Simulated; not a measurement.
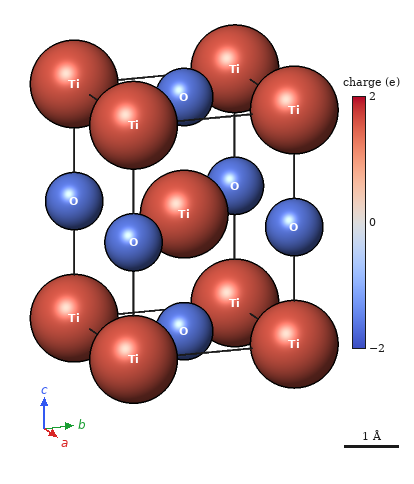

An orthographic spheres-only view of the structure, slightly off an axis. The lines enclose the simulation cell; boundary atoms appear with their images. The atoms of this TiO cell are coloured by their Bader charge.

Electronic-structure method: DFT, PAW plane waves, r2SCAN. Parameters: a plane-wave cutoff of 500 eV, k-grid 6×6×4, Fermi-Dirac smearing of 0.059 eV, collinear spins. The state is antiferromagnetic. The pressure of the cell is -21 GPa.

Describe the charge distribution among the elements.

Most positive: Ti; most negative: O. Charges: about Ti +1.6 e; O -1.6 e.

Where the cell comes from: a generated cell, made by putting these elements into a known structure type (the compound may or may not exist in this form). No relaxation was applied. A calculation with the program used it as input.

At this level of theory the cell isn't at rest (stretched, at -21 GPa), so its distances can differ from those at equilibrium, the more so the softer the solid, and its magnetic state may change on relaxation.

Cost: the run behind this (4 atoms in its input) took 50 s (wall time) on one thread (processor not recorded). The program was a development build.
